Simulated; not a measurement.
## Geometry relaxation of ZnSe (part 2 of 2)

The same run, continued: ZnSe (slab, 2 atoms in the cell); DFT PBE, scalar-relativistic, plane waves, PAW, no spin polarisation; cutoff 420 eV, 12×12×1 k-mesh, Gaussian smearing of 0.02 eV.

What the program printed, continued
```
relax step   5: F+E_penalty+E_count = -8789.04968612 eV  Δ(F+E_penalty+E_count) = -2.196e-5 eV  max|allowed force component| = 1.413e-3 eV/Å  Δτ_max = 0.0052 Å  P = -0.007 N/m  Ω = 359.145 Å³  energy of the carried Pulay correction = -2.086e-3 eV  fix = [c, alpha, beta]  reactions: c -0.000 N/m  (9 SCF iters, accepted)
Basis set: ecut = 420 eV, 7007 PW (Γ), exchange–correlation on 60×60×360 points (8 copies of the dense FFT grid, shifted against one another)
Initial wavefunctions: pseudopotential atomic-orbital guess (no wavefunctions were taken with the density)
iter 1 solved again at ethr=5.56e-7 eV; its pass at ethr=3.10e-3 eV (dr2=1.56e-4 eV) is discarded
SCF iter   1: F=—  HF=-8789.028275 eV  |F-HF|=—  |Δ(HF+E_count)|=         —  Δρ=4.93e-4  dr2=3.12e-5  ethr=5.56e-7  ⟨swp⟩=4.9  Hψ=3630  notcnv=0
preconditioner: auto → Resta (q_TF=auto, 1.783 Å⁻¹)  ε∞=1.6  [insulator: Δε(μ)=1.809 eV  Ē_g=10.820 eV  σ=0.020 eV  W_gap=1.00  n_scr=20 (ndim 8)  ℏωp=8.3 eV  f_vac=0.820  D(μ)=0.00/eV (n_scr^D=0)  ε∞_Penn≈1.6  vacuum switching on, ρ_ref=8.5e-3 e/Å³]
SCF iter   2: F=—  HF=-8789.043733 eV  |F-HF|=—  |Δ(HF+E_count)|=   1.55e-2  Δρ=2.49e-4  dr2=8.73e-6  ethr=1.12e-7  ⟨swp⟩=3.3  Hψ=666  notcnv=0
SCF iter   3: F=—  HF=-8789.050988 eV  |F-HF|=—  |Δ(HF+E_count)|=   7.26e-3  Δρ=6.59e-5  dr2=1.56e-6  ethr=3.12e-8  ⟨swp⟩=3.7  Hψ=798  notcnv=0
SCF iter   4: F=—  HF=-8789.051692 eV  |F-HF|=—  |Δ(HF+E_count)|=   7.04e-4  Δρ=2.42e-5  dr2=5.79e-7  ethr=5.56e-9  ⟨swp⟩=2.6  Hψ=654  notcnv=0
SCF iter   5: F=—  HF=-8789.051777 eV  |F-HF|=—  |Δ(HF+E_count)|=   8.53e-5  Δρ=8.99e-6  dr2=8.40e-8  ethr=2.07e-9  ⟨swp⟩=2.8  Hψ=651  notcnv=0
SCF iter   6: F=—  HF=-8789.051800 eV  |F-HF|=—  |Δ(HF+E_count)|=   2.24e-5  Δρ=3.12e-6  dr2=1.09e-8  ethr=3.00e-10  ⟨swp⟩=3.4  Hψ=758  notcnv=0
SCF iter   7: F=—  HF=-8789.051805 eV  |F-HF|=—  |Δ(HF+E_count)|=   5.09e-6  Δρ=7.83e-7  dr2=1.29e-9  ethr=3.90e-11  ⟨swp⟩=3.2  Hψ=624  notcnv=0
SCF iter   8: F=—  HF=-8789.051805 eV  |F-HF|=—  |Δ(HF+E_count)|=   7.09e-7  Δρ=1.51e-7  dr2=9.60e-11  ethr=4.60e-12  ⟨swp⟩=3.1  Hψ=587  notcnv=0
iter 9 met the thresholds in force, and the SCF goes on: an eigenvalue changes by 2.43 meV, over its tolerance of 1.00 meV (output.eigenvalues, Limitations)
SCF iter   9: F=-8789.051805 eV  HF=-8789.051805 eV  |F-HF|=6.11e-9  |Δ(HF+E_count)|=   2.23e-8  Δρ=3.30e-8  dr2=2.38e-12  ethr=1.00e-12  ⟨swp⟩=10.5  Hψ=2497  notcnv=0
SCF iter  10: F=-8789.051805 eV  HF=-8789.051805 eV  |F-HF|=2.18e-11  |Δ(HF+E_count)|=   6.09e-9  Δρ=1.06e-8  dr2=4.89e-13  ethr=1.00e-12  ⟨swp⟩=6.2  Hψ=1873  notcnv=0
SCF 6 converged in 10 iterations: F = -8789.051805 eV  dr2 = 4.89e-13
relax step   6: F+E_penalty+E_count = -8789.05180541 eV  Δ(F+E_penalty+E_count) = -2.119e-3 eV  max|allowed force component| = 1.609e-3 eV/Å  Δτ_max = 0.0000 Å  P = -0.003 N/m  Ω = 359.145 Å³  fix = [c, alpha, beta]  reactions: c -0.000 N/m  stress off target by 2.60e-3 N/m on what of the cell is left free  SCF on the basis re-selected at this cell (its energy is not comparable with the rows above)  (10 SCF iters)
```

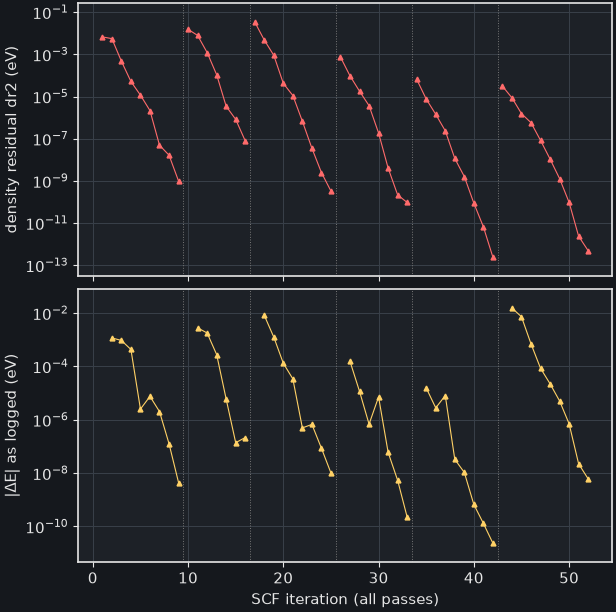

Convergence of the self-consistent field: density residual dr2 and size of the energy change against the SCF iteration. The dotted lines part the SCF passes of the relaxation: geometry steps, rejected trials and re-solves on a re-selected basis. The 6 passes take 7 to 10 iterations each, 52 in all.

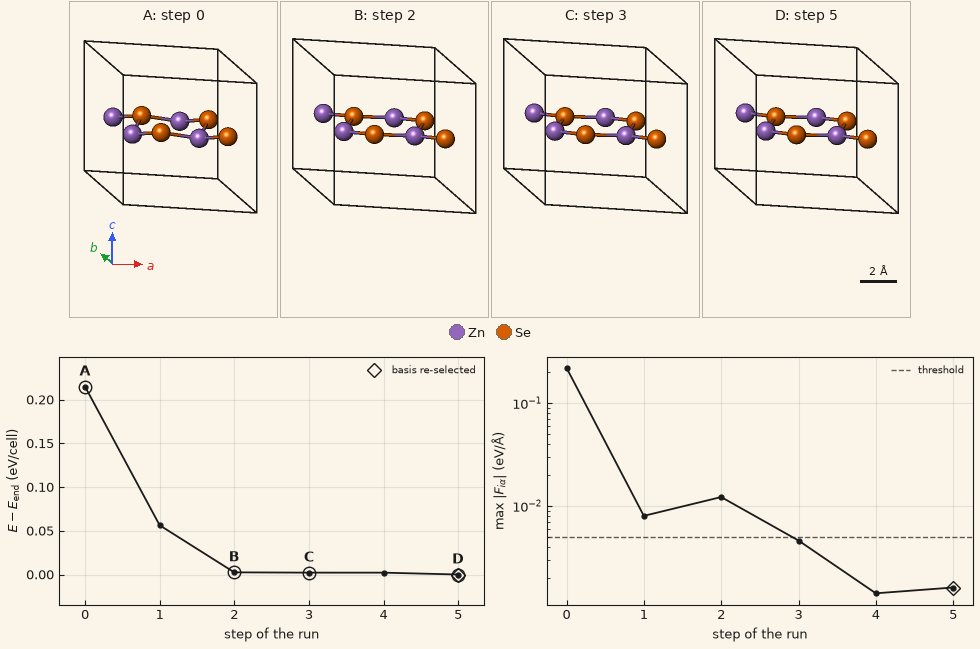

Frames of the relaxation (ball-and-stick view of the 2 × 2 repeat of the cell, with the vacuum cut short, seen slightly off an axis) above the curves, on which the letters mark them (the first geometry is step 0 here and step 1 in the log).

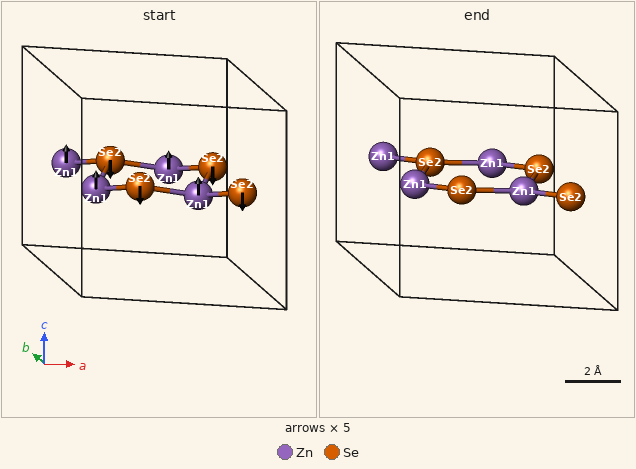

Before (left) and after (right) the relaxation, at one scale (ball-and-stick view of the 2 × 2 repeat of the cell, with the vacuum cut short, seen slightly off an axis). The black arrows give the displacements (without the part carried along by the change of the cell), magnified 5 times. The largest moves relative to the cell, 0.14 Å, are those of Zn1 and Se2. Largest moves by element: Zn 0.14 Å, Se 0.14 Å. In the plane the drawn cell goes a 7.687 → 8.178 Å (+6.4 %), b 7.687 → 8.178 Å (+6.4 %). Distances before and after: Zn1–Se2 2.275 → 2.371 Å. Among the angles that change: Zn1–Se2–Zn1 115.3° → 119.2°, Se2–Zn1–Se2 115.3° → 119.2°. Over 4 geometry steps the energy falls by 0.213 eV per cell of the calculation. Largest force component: 0.22 eV/Å at the start, 0.0016 eV/Å at the end. A last SCF at the same geometry on a re-selected plane-wave basis shifts the energy by −2.1 meV per cell of the calculation. (Atoms are counted from 1 in the order of the input.)

```
basis re-selected at this cell: Δ(F+E_penalty+E_count) = -2.119e-3 eV, ΔP = +0.004 N/m vs the last step (what re-selecting the basis moved, of the pressure what is left beyond the Pulay correction that the steps carried, after the strain that the cell walked since its last selection, with what the two solves' SCF thresholds leave and, on support functions, any second-order correction that the steps lacked; it is no measure of the basis error at this ecutwfc). The dense FFT grid was sized anew with the basis: this SCF ran on 30×30×180 points, the steps before it on 27×27×180, so part of this shift can come from that change (see relax.cell in the input reference). This SCF's stress stands 2.60e-3 N/m from its target on what of the cell is left free (relax.cell.stress_2d_tol is 2.00e-2 N/m) and its largest allowed force component is 1.61e-3 eV/Å (relax.f_tol is 5.00e-3 eV/Å): within both
SCF converged after 10 iterations
an eigenvalue changed by more than its tolerance at an iteration that met the thresholds in force, so the SCF went on 1 time: the last check found none over its tolerance
Free energy (F): -8789.051805 eV
Harris-Foulkes:  -8789.051805 eV  (|F-HF|=2.18e-11)
Internal energy: -8789.051805 eV  (E = F + TS)
E sigma→0 (E₀):  -8789.051805 eV
Fermi energy:    -5.047006 eV
--- Per-component energies (eV) ---
  E_band       = -721.402727
  E_kinetic    = 248.715527
  E_local      = -31796.928524  (includes V_loc(G=0)·N_el)
  E_nonlocal   = 18.136130
  E_hartree    = 15567.654131
  E_xc         = -240.475891
  E_vxc        = -148.794285  (∫ρ·V_xc dr)
  E_paw        = -3739.168766  (= ΣΔE_a)
  E_vpaw       = -177.838798  (= ΣTr[D̂ρ^β])
  E_aug_tail   = -0.000990  (compensation charges beyond the density's cutoff)
  E_ewald      = 11153.016576
  E_smearing   = -0.000000  (= −TS)
  E_closure    = 0.000000  (closes the sum)
  Σ components = -8789.051805   (vs F -8789.051805, Δ=0.00e0)
--- Forces (eV/Å), atoms counted from 1 ---
  atom   1  Zn     0.00000000     0.00000000     0.00160898
  atom   2  Se    -0.00000000    -0.00000000    -0.00160896
  max |Σ_I F_I| component: 1.74e-8 eV/Å
--- 2D stress c σ (N/m, compression-positive) ---
       -0.002600       0.000000      -0.000000
        0.000000      -0.002600      -0.000000
       -0.000000      -0.000000      -0.000000
  P = ½ c Tr σ = -0.0026 N/m
--- Band table (eV; the first three rows and the last of 19) ---
  k-point 0: bands = ["-52.1791", "-52.1791", "-52.0745", "-52.0745", "-52.0458", "-18.1030", "-12.2324", "-12.2324", "-11.8041", "-11.8041", "-11.7318", "-7.3622", "-5.9549", "-5.9549", "-4.1402", "-0.8778 (-0.8789°)", "-0.1987", "0.2957"]
  k-point 1: bands = ["-52.1791", "-52.1791", "-52.0745", "-52.0745", "-52.0458", "-18.0690", "-12.2314", "-12.2177", "-11.8118", "-11.8047", "-11.7276", "-7.3120", "-6.5216", "-6.0673", "-3.5989", "-0.8023 (-0.8034°)", "-0.1440", "0.3558"]
  k-point 2: bands = ["-52.1791", "-52.1791", "-52.0745", "-52.0745", "-52.0457", "-17.9732", "-12.2240", "-12.1765", "-11.8312", "-11.8063", "-11.7172", "-7.5881", "-7.0545", "-6.3518", "-2.8071", "-0.6505 (-0.6511°)", "-0.0390", "0.4414"]
  k-point 18: bands = ["-52.1791", "-52.1791", "-52.0745", "-52.0745", "-52.0456", "-17.4551", "-12.0568", "-11.9456", "-11.8912", "-11.8323", "-11.5309", "-9.9493", "-8.6757", "-5.9540", "-1.6233", "0.4467", "1.1830", "2.3343"]
  ° read free of the cell's end (the report's vacuum.weakly_bound_levels)
--- Relaxed structure (5 steps of the walk, 5 accepted, 1 SCFs on fresh bases) ---
  F+E_penalty+E_count = -8789.05180541 eV   max|allowed force component| = 1.609e-3 eV/Å   (the final SCF, on the basis selected at the relaxed cell)
  cell:  # Å, volume = 359.1445 Å³
    - [4.089172935116074, -3.0712400868397185e-7, -6.862600435225563e-83]
    - [-2.0445862015808434, 3.5413277958403, -1.5544470755869228e-80]
    - [-4.4282672937210514e-82, -1.160752108017878e-79, 24.80091196]
  atoms:
    - { symbol: Zn, position: [0.33333333333333326, 0.6666666666666667, 0.36858340570691805] }
    - { symbol: Se, position: [0.6666666666666666, 0.3333333333333333, 0.37737529169253026] }
```

Trajectory as extended XYZ (Å, eV, eV/Å), 6 frames, from step=1 to step=6
```
2
Lattice="3.8435 0.0000 0.0000 -1.9218 3.3286 0.0000 0.0000 0.0000 24.8009" Properties=species:S:1:pos:R:3:forces:R:3 step=1 energy=-8788.83689
Zn    0.0000    2.2191    9.0000    0.0000   0.0000  -0.2213
Se    1.9218    1.1095    9.5005    0.0000   0.0000   0.2213
2
Lattice="3.9595 0.0000 0.0000 -1.9798 3.4291 0.0000 0.0000 0.0000 24.8009" Properties=species:S:1:pos:R:3:forces:R:3 step=2 energy=-8788.99549
Zn    0.0000    2.2860    9.0302    0.0000   0.0000  -0.0080
Se    1.9798    1.1430    9.4702    0.0000   0.0000   0.0080
2
Lattice="4.0800 0.0000 0.0000 -2.0400 3.5334 0.0000 0.0000 0.0000 24.8009" Properties=species:S:1:pos:R:3:forces:R:3 step=3 energy=-8789.04933
Zn    0.0000    2.3556    9.1194    0.0000   0.0000   0.0122
Se    2.0400    1.1778    9.3810    0.0000   0.0000  -0.0122
2
Lattice="4.0884 0.0000 0.0000 -2.0442 3.5407 0.0000 0.0000 0.0000 24.8009" Properties=species:S:1:pos:R:3:forces:R:3 step=4 energy=-8789.04966
Zn    0.0000    2.3605    9.1360    0.0000   0.0000   0.0046
Se    2.0442    1.1802    9.3644    0.0000   0.0000  -0.0046
2
Lattice="4.0892 0.0000 0.0000 -2.0446 3.5413 0.0000 0.0000 0.0000 24.8009" Properties=species:S:1:pos:R:3:forces:R:3 step=5 energy=-8789.04969
Zn    0.0000    2.3609    9.1412    0.0000   0.0000   0.0014
Se    2.0446    1.1804    9.3593    0.0000   0.0000  -0.0014
2
Lattice="4.0892 0.0000 0.0000 -2.0446 3.5413 0.0000 0.0000 0.0000 24.8009" Properties=species:S:1:pos:R:3:forces:R:3 step=6 energy=-8789.05180
Zn    0.0000    2.3609    9.1412    0.0000   0.0000   0.0016
Se    2.0446    1.1804    9.3593    0.0000   0.0000  -0.0016
```

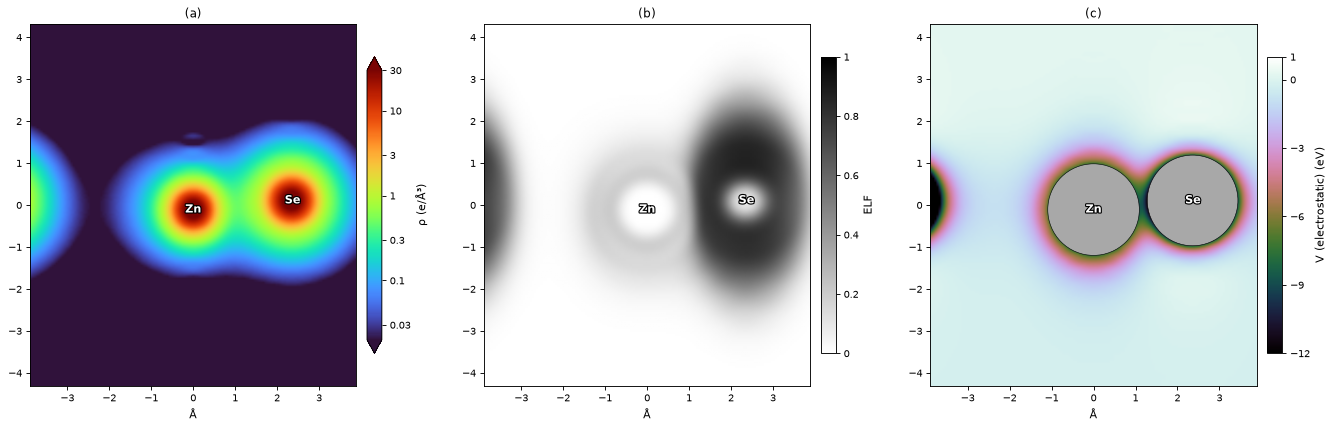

(a) valence electron density; (b) electron localisation function; (c) electrostatic potential energy of an electron on the (110) plane of the calculation cell, a cut from vacuum to vacuum. Grey discs, where drawn, cover atomic cores. The section cuts through Zn and Se sites. Zn–Se (2.37 Å): the density is about 0.53 e/Å³ at the midpoint; the ELF is about 0.60 at the midpoint. The density dies away to nearly zero in the vacuum. The fields are those of the smooth PAW valence density.

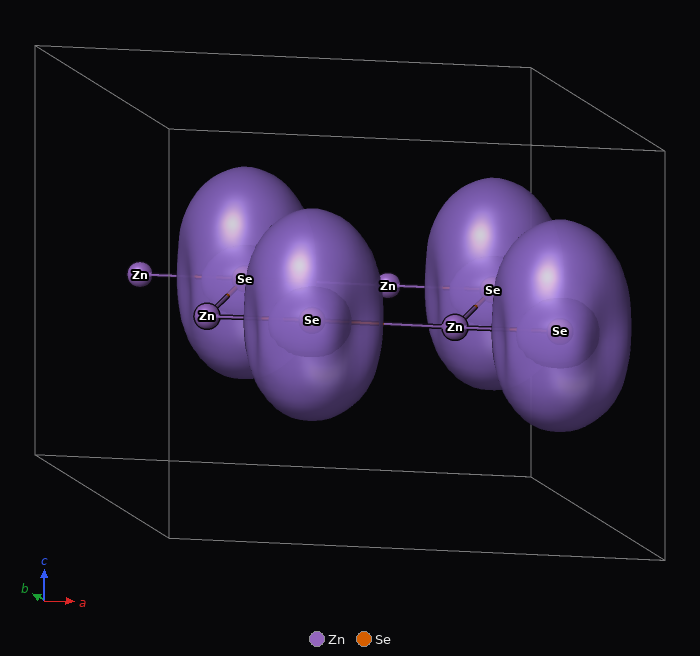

Isosurface of the ELF at 0.7 (purple), seen slightly off an axis. Only the valence region is drawn (cores and ρ < 0.01 e/Å³ removed). Sticks mark near contacts. Profiles from the grid: Zn–Se (2.37 Å): the ELF is about 0.60 at the midpoint.

This output came from the following input.

Input file
```yaml
crystal:
  lattice:
    - [3.843537, 0.0, 0.0]
    - [-1.921768, 3.328601, 0.0]
    - [0.0, 0.0, 18.0]
  atoms:
    - { symbol: Zn, position: [0.33333333, 0.66666667, 0.5] }
    - { symbol: Se, position: [0.66666667, 0.33333333, 0.52780311] }
  periodic: [true, true, false]
basis:
  ecutwfc: 420
kpoints:
  mp_grid: { grid: [12, 12, 1] }
hamiltonian:
  xc: pbe
scf:
  occupations: { method: gaussian, width: 0.02 }
output:
  forces: true
  stress: true
  eigenvalues: true
  write_density: true
  write_potential: true
  elf: true
  volumetric_format: npy
relax:
  adjacent_minimum: "off"
  f_tol: 0.005
  max_steps: 80
  cell: { stress_2d_tol: 0.02 }
```

Launched with:
```bash
dft run input.yaml --threads 4 --pin off --max-ram 11264MiB --backend cpu --events-out ev --progress --plain --runs-dir out
```

Summary

| quantity | value |
| --- | --- |
| outcome | converged |
| electrons treated | 28 |
| free energy | −8789.0518 eV |
| Fermi energy | −5.047 eV |
| gap on the k-point mesh | 1.81 eV |
| final volume | 359.14 Å³ |
| largest force (length of the vector) at the end | 0.002 eV/Å |
| hardware | 4 threads of Intel Xeon @ 2.50GHz (Skylake/Cascade Lake), 189 GiB of memory available, shared host |
| wall time | 63 s (CPU time 3.8 min) |
| peak memory | 0.71 GiB |
